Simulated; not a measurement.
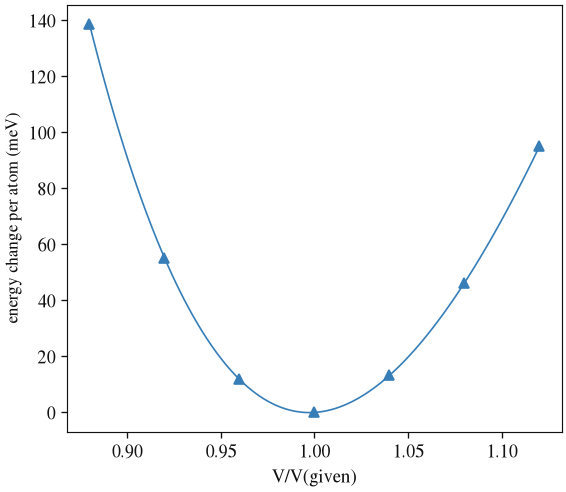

Plotted: energy change per atom against V/V(given).

Calculation: plane-wave DFT, scalar-relativistic PAW made under PBE with cores redone for the functional, no dispersion; the given relaxed cell is scaled uniformly, energy at zero smearing counts from the unscaled cell, pressure at the given Fermi-Dirac smearing is positive in compression. Level: LDA, no spin polarisation.

Q: For which of these solids was it computed?
A. Se, Fm-3m (No. 225), 19.0 Å³/atom
B. Sr, Fd-3m (No. 227), 97.6 Å³/atom
C. Ni, P6/mmm (No. 191), 10.2 Å³/atom

A: C, Ni: energy change per atom from 0 meV to 139 meV, V0 10.17 Å³/atom, B0 248 GPa. The others give: Se, energy change per atom from 0.00 meV to 85.15 meV, V0 18.89 Å³/atom, B0 86.5 GPa; Sr, energy change per atom from 0.00 meV to 16.81 meV, V0 98.92 Å³/atom, B0 2.88 GPa.

For Ni, limits of the calculation: held non-magnetic: a magnetic state may lie lower.

Time and hardware: 21 timed runs behind this took 0.57 to 5.2 s of wall time each (median 2.8 s), on 2 threads of various Arm Neoverse and Intel Xeon processors. The hosts were shared, so the times are rough. The program was a development build.
